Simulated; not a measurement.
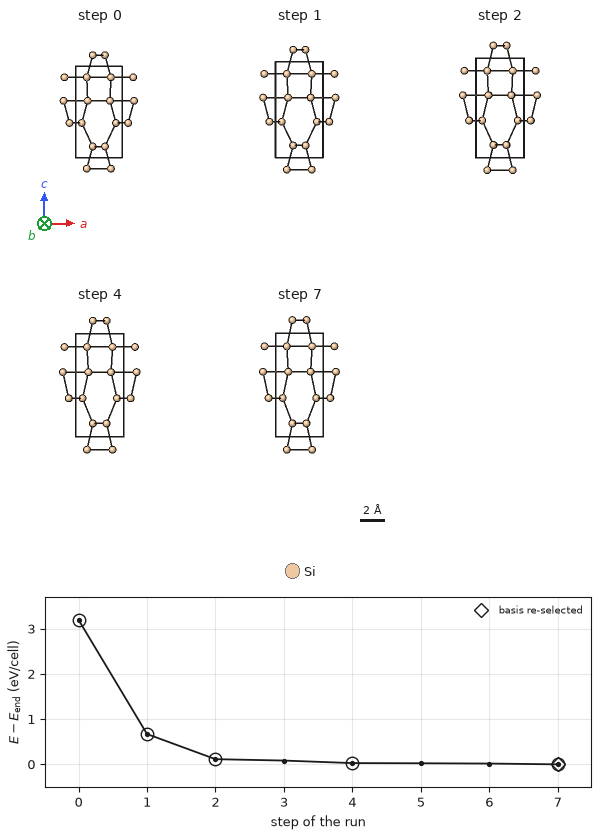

Frames of a relaxation of a crystal of Si (a generated structure, set up in Ccce) (coarse preliminary run), marked on the history of the run. The picture is a ball-and-stick view of the cell of the calculation, seen along the b axis.

These are results of an electronic-structure code, DFT PBE, scalar-relativistic, plane waves, PAW, not measurements.

Input
```yaml
crystal:
  lattice:
    - [2.75082475, -2.95381167, 0.0]
    - [2.75082475, 2.95381167, 0.0]
    - [0.0, 0.0, 7.92168206]
  atoms:
    - { symbol: Si, position: [0.25974399, 0.13154399, 0.62123699] }
    - { symbol: Si, position: [0.36845601, 0.24025601, 0.12123699] }
    - { symbol: Si, position: [0.74025601, 0.86845601, 0.62123699] }
    - { symbol: Si, position: [0.75974399, 0.63154399, 0.87876301] }
    - { symbol: Si, position: [0.63154399, 0.75974399, 0.12123699] }
    - { symbol: Si, position: [0.24025601, 0.36845601, 0.87876301] }
    - { symbol: Si, position: [0.86845601, 0.74025601, 0.37876301] }
    - { symbol: Si, position: [0.13154399, 0.25974399, 0.37876301] }
basis:
  ecutwfc: 420
kpoints:
  mp_grid: { grid: [4, 4, 2] }
hamiltonian:
  xc: pbe
scf:
  occupations: { method: gaussian, width: 0.1 }
  lower_state_search: "off"
output:
  forces: true
  stress: true
  eigenvalues: true
relax:
  adjacent_minimum: "off"
  f_tol: 0.04
  max_steps: 70
  cell: { stress_tol: 0.4 }
```

Command:
```bash
dft run input.yaml --threads 1 --pin off --max-ram 2560MiB --backend cpu --events-out ev --progress --plain --runs-dir out
```

Question: Describe the path.

Answer: The largest moves relative to the cell, 0.089 Å, are those of 8 atoms (Si1, Si2, Si3, Si4 and others). Si5 goes along [3 1 1]. Cell: a = b 4.036 → 4.133 Å (+2.4 %), c 7.922 → 8.964 Å (+13.2 %), γ 94.1° → 93.8°. Volume +18.7 %. Some distances before and after: Si1–Si7 2.885 → 3.265 Å, Si1–Si8 2.065 → 2.388 Å, Si1–Si3 2.282 → 2.439 Å, Si1–Si6 2.257 → 2.362 Å. Bond angles that change, for instance: Si6–Si2–Si8 135.9° → 143.3°, Si5–Si2–Si5 124.6° → 118.8°, Si5–Si2–Si6 110.7° → 106.8°. The space group stays Ccce (No. 68). Over 6 accepted moves (7 points after the start) the energy falls by 3.198 eV per cell of the calculation. The largest force component goes from 3.1 to 0.0069 eV/Å. Pressure: 30.09 GPa at the start and 0.16 GPa at the end. The SCF was repeated once at an unchanged geometry on a basis and grid sized afresh for the cell, which shifted the energy by 17.6 meV per cell of the calculation at most. The run took 57 s on 1 thread of Intel(R) Xeon(R) Processor @ 2.50GHz (Skylake/Cascade Lake), with other jobs on the host, peak memory 0.4 GiB. Energy changes below include the shifts from bases selected anew. From step 0 to 1: Si atoms move most (0.04 Å), volume +10.1 %, energy −2.527 eV per cell of the calculation. From step 1 to 2: Si atoms move most (0.02 Å), volume +7.3 %, energy −0.556 eV per cell of the calculation. From step 2 to 4: Si atoms move most (0.04 Å), volume +2.0 %, energy −86.6 meV per cell of the calculation. From step 4 to 7: Si atoms move most (0.02 Å), volume −1.5 %, energy −27.9 meV per cell of the calculation.

```csv
step,"E − E(0), meV/atom","largest force component, eV/Å","pressure, GPa","volume, Å³/atom",note
0,0.00,3.1001,30.09,16.092,
1,-315.86,0.6230,11.60,17.716,
2,-385.42,0.2216,2.88,19.005,
3,-389.24,0.2364,-0.53,19.314,
4,-396.24,0.1037,-0.44,19.391,
5,-396.73,0.0435,-0.60,19.127,
6,-397.53,0.0069,0.03,19.097,
7,-399.73,0.0069,0.16,19.097,"same geometry, new basis"
```

Limits of the set-up: the k-point mesh may be coarse for a cell with partly filled bands.
